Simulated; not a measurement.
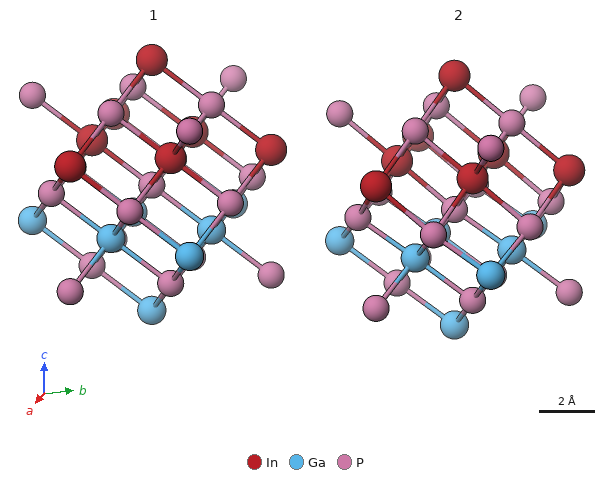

Two geometries of a crystal of In2Ga3P5 (a generated structure, set up in R-3m) (coarse preliminary run), drawn at one scale. One is the start of a relaxation, the other its converged end. A ball-and-stick model of the atoms within 5.8 Å of the atom that moves most (axes of the conventional cell (3 times the calculation's cell)), seen slightly off an axis. Lengths and directions refer to the drawn axes.

All numbers below come from an electronic-structure code, DFT PBE, scalar-relativistic, plane waves, PAW. Settings: plane-wave cutoff 420 eV; k-point mesh 6 × 6 × 6; occupations gaussian; smearing width 0.1 eV; no spin polarisation; cell and atoms relaxed; force threshold 0.04 eV/Å; at most 70 steps.

Q: Which one is relaxed?

A: Structure 2 is the relaxed one. Over 3 accepted moves (4 points after the start) the energy falls by 64.9 meV per atom. Largest force component: 0.72 eV/Å at the start, 0.028 eV/Å at the end. The pressure goes from −5.41 to 0.01 GPa. The SCF was repeated once at an unchanged geometry on a basis and grid sized afresh for the cell, which shifted the energy by 0.4 meV per atom at most. The largest moves relative to the cell, 0.29 Å, are those of P atoms. By element the largest moves are P 0.29 Å, Ga 0.15 Å, In 0.12 Å. The volume changes by −9.2 %, with a = b 3.882 → 3.731 Å (−3.9 %), c 47.544 → 46.707 Å (−1.8 %). Near-neighbour distances that change, for instance: Ga–P 2.745 → 2.580 Å, Ga–P 2.745 → 2.609 Å, In–P 2.745 → 2.760 Å, In–P 2.745 → 2.731 Å. Bond angles that change, for instance: In–P–Ga 180.0° → 174.7°, P–In–P 90.0° → 85.1°, In–P–In 90.0° → 85.1°. The space group stays R-3m (No. 166). Cost: 62 s on 4 threads of Intel(R) Xeon(R) Processor @ 2.50GHz (Skylake/Cascade Lake) (shared host), peak memory 0.84 GiB.
